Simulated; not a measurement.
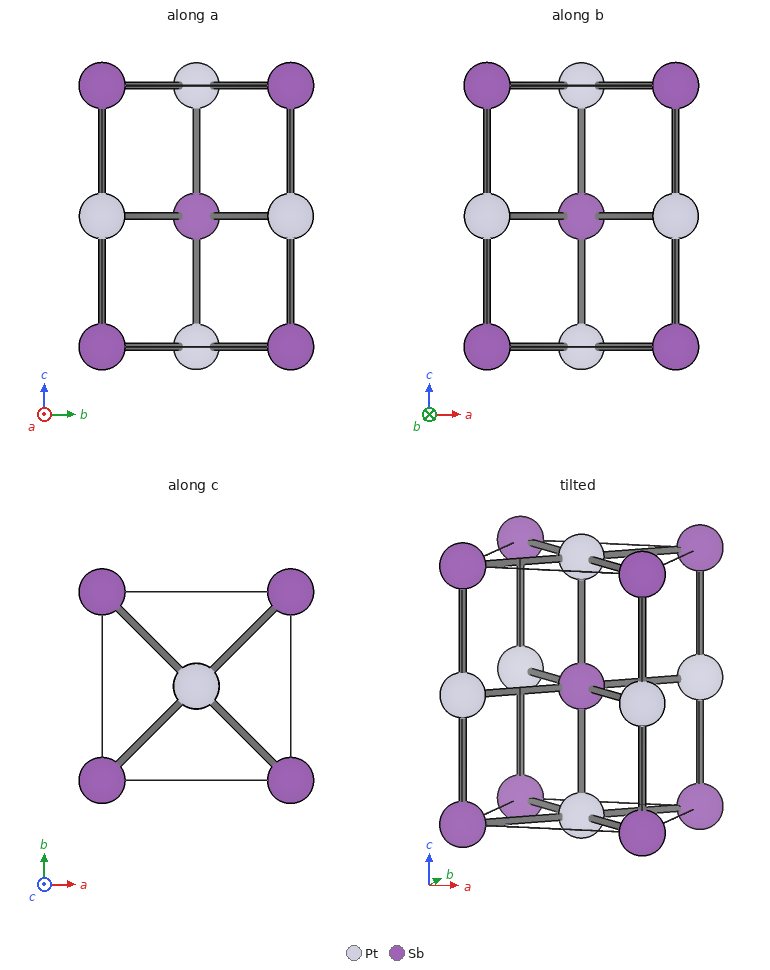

View along the a axis, along the b axis, along the c axis and slightly off an axis, drawn as a ball-and-stick model. Lines trace the edges of the conventional unit cell.

Lattice parameters: a = 3.924 Å, b = 3.924 Å, c = 5.438 Å, α = 90.00°, β = 90.00°, γ = 90.00°.

Question: Express the structure as a table of Wyckoff sites.

Answer: Space group I4/mmm (No. 139).
```csv
atom,site,x,y,z
Pt,2b,0.0000,0.0000,0.5000
Sb,2a,0.0000,0.0000,0.0000
```

The model was built from a structure type filled with these elements by a generator (whether the compound takes this form wasn't checked). The cell was then strained or its atoms displaced on purpose. A calculation with the program used it as input.

Cost: the PBE single point behind this (2 atoms in its input) took 2.8 s (wall time) on 2 threads of Arm Neoverse V2, with a peak memory of 0.4 GiB. The host was shared, and the program was a development build.
